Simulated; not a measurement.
ZrTiO4

Input

```
crystal:
  lattice:
    - [-1.9595255555, 1.9595255555, 5.1133694279]
    - [1.9595255555, -1.9595255555, 5.1133694279]
    - [1.9595255555, 1.9595255555, -5.1133694279]
  atoms:
    - { symbol: Zr, position: [0.75, 0.25, 0.5] }
    - { symbol: Ti, position: [0.0, 0.0, 0.0] }
    - { symbol: O, position: [0.1939681147, 0.1939681147, 0.0] }
    - { symbol: O, position: [0.9636027061, 0.4636027061, 0.5] }
    - { symbol: O, position: [0.5363972939, 0.0363972939, 0.5] }
    - { symbol: O, position: [0.8060318853, 0.8060318853, 0.0] }
basis:
  ecutwfc: 420
kpoints:
  mp_grid: { grid: [10, 10, 10] }
hamiltonian:
  xc: pbe
scf:
  occupations: { method: gaussian, width: 0.02 }
output:
  forces: true
  stress: true
  eigenvalues: true
  write_density: true
  write_potential: true
  elf: true
  volumetric_format: npy
relax:
  adjacent_minimum: "off"
  f_tol: 0.01
  max_steps: 80
  cell: { stress_tol: 0.05 }
```

Launched as:

```sh
dft run input.yaml --threads 1 --pin off --max-ram 2560MiB --backend cpu --events-out ev --progress --plain --runs-dir out
```

Below, planes, directions and counts refer to the conventional cell (a = 3.92 Å, b = 3.92 Å, c = 10.25 Å, α = 90.00°, β = 90.00°, γ = 90.00°).

The fields are those of the run's last geometry, not of the input's.

Space group I-4m2; a structure generated by program, which may or may not match a known phase; computed without spin polarisation.

These are results of DFT PBE, scalar-relativistic, plane waves, PAW, not measurements.

What will maps of the valence pseudo-density and electron localisation function show?

Answer. Ti–O (1.98 Å): ρ is about 0.67 e/Å³ halfway; the ELF peaks at about 0.85 in the valence shell of O, 0.6 Å from its nucleus, and is about 0.20 at the midpoint (no shared electron pair shows on this line).
Zr–O (2.04 Å): ρ is about 0.77 e/Å³ halfway; the ELF peaks at about 0.80 in the valence shell of O, 0.6 Å from its nucleus, and drops to about 0.25 between the two atoms: no localised pair shows between them.
Zr–O (2.19 Å): the density is about 0.55 e/Å³ at the midpoint; the ELF peaks at about 0.85 in the valence shell of O, 0.6 Å from its nucleus, and drops to about 0.20 between the two atoms (no shared electron pair shows on this line).

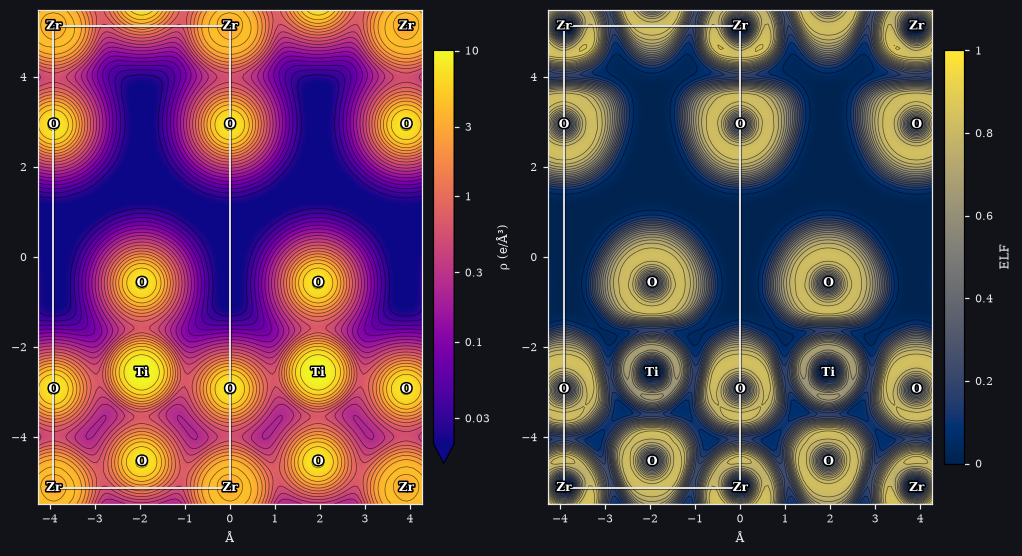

Computed valence pseudo-density and electron localisation function on the (010) plane of the conventional cell, in this order. 

The density is the valence pseudo-density of a PAW calculation; it isn't the true density close to the nuclei.

The PBE cell relaxation behind this (6 atoms in its input) needed 2 min (wall time) on one thread of Intel Xeon Platinum 8488C (Sapphire Rapids), with a peak memory of 0.55 GiB. The host was shared with other jobs. The program was a development build.
